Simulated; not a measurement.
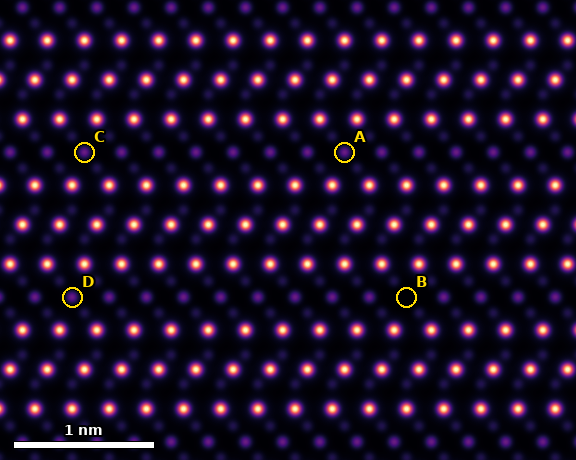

Dark-field STEM-like image of AlGa$_{3}$N$_{4}$ (R-3m, No. 166) along [100]. Simulated incoherent Z contrast: every atom adds Z^1.7 spread by a probe of 0.63 Å full width; channelling and multiple scattering are left out. The probe carries 25 % of its weight in a tail 2.5 times as wide. The display is stretched by a gamma of 0.8; percentages refer to the linear signal.

The sample is 1 repeat (3.1 Å) thick. One point defect was put into the perfect crystal, without relaxing the atoms around it. Brightness is counted from the darkest point of the image. Host structure: coordinates from a relaxation with DFT PBE, scalar-relativistic, plane waves, PAW; the starting structure was generated, so it need not be a known form of this composition.

Which ringed column holds the defect, and does it scatter more or less than its equals?

Answer. B; it scatters less. The column holds 1 atom (Al) through the sample, and one Al atom is missing, so its peak vanishes.

Time and hardware: the PBE cell relaxation behind this (8 atoms in its input) took 1.8 min on one thread of Intel Xeon 6975P-C (Granite Rapids), with a peak memory of 0.78 GiB. The host was shared with other jobs. The program was a development build.
